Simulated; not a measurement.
Input file:

```
crystal:
  lattice:
    - [5.5005734767, 0.0, 0.0]
    - [-2.7502867383, 4.7636363662, 0.0]
    - [0.0, 0.0, 2.7519867323]
  atoms:
    - { symbol: In, position: [0.0, 0.0, 0.0] }
    - { symbol: Ga, position: [0.3333333333, 0.6666666667, 0.0] }
    - { symbol: Ga, position: [0.6666666667, 0.3333333333, 0.0] }
    - { symbol: "N", position: [0.5, 0.0, 0.5] }
    - { symbol: "N", position: [0.0, 0.5, 0.5] }
    - { symbol: "N", position: [0.5, 0.5, 0.5] }
kpoints:
  mp_grid: { grid: [6, 6, 8] }
hamiltonian:
  xc: r2scan
  dispersion: rvv10
scf:
  occupations: { method: fermi_dirac, width: 0.03 }
relax:
  f_tol: 0.01
  cell: {}
  max_steps: 120
output:
  write_density: true
  write_potential: true
  elf: true
  volumetric_format: npy
```

Run with:

```sh
dft run input.yaml --threads 2 --pin off --max-ram 2211MiB --backend cpu --events-out ev --progress --plain --runs-dir out
```

Below, planes, directions and counts refer to the conventional cell (a = 5.52 Å, b = 5.52 Å, c = 2.72 Å, α = 90.00°, β = 90.00°, γ = 120.00°).

The fields are those of the relaxed geometry.

Space group P6/mmm; a cell that goes back to a database of computed crystals (as listed there, or changed since), not necessarily the ambient phase; started from the YB2Ru3-191 prototype, which need not be the ambient phase.

Method: DFT, r2SCAN+rVV10, plane waves, PAW.

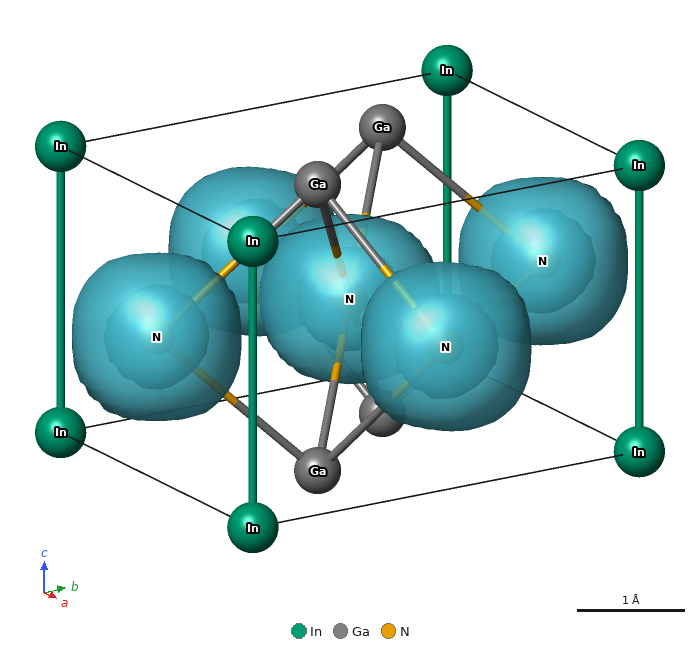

InGa2N3. Isosurface of the electron localisation function at 0.75 (cyan), seen slightly off an axis. Core shells and regions of very low density are left out. Sticks mark near contacts.

Q: What do the ELF domains correspond to?

A: At this value the surface marks out three regions wrapped around N (the valence shell of each), counted in one cell of 6 atoms. Regions shared between cells count once. Along the contacts the grid gives the following. Ga–N (2.10 Å): the ELF peaks at about 0.85 in the valence shell of N, 0.7 Å from its nucleus, and is about 0.35 at the midpoint. In–In (2.72 Å): the ELF is about 0.45 at the midpoint.

The r2SCAN+rVV10 relaxation behind this (6 atoms in its input) took 98 s (wall time) on 2 threads of Intel Xeon at 2.7 GHz, with a peak memory of 0.74 GiB. The host was shared, so the time is rough. The program was a development build.
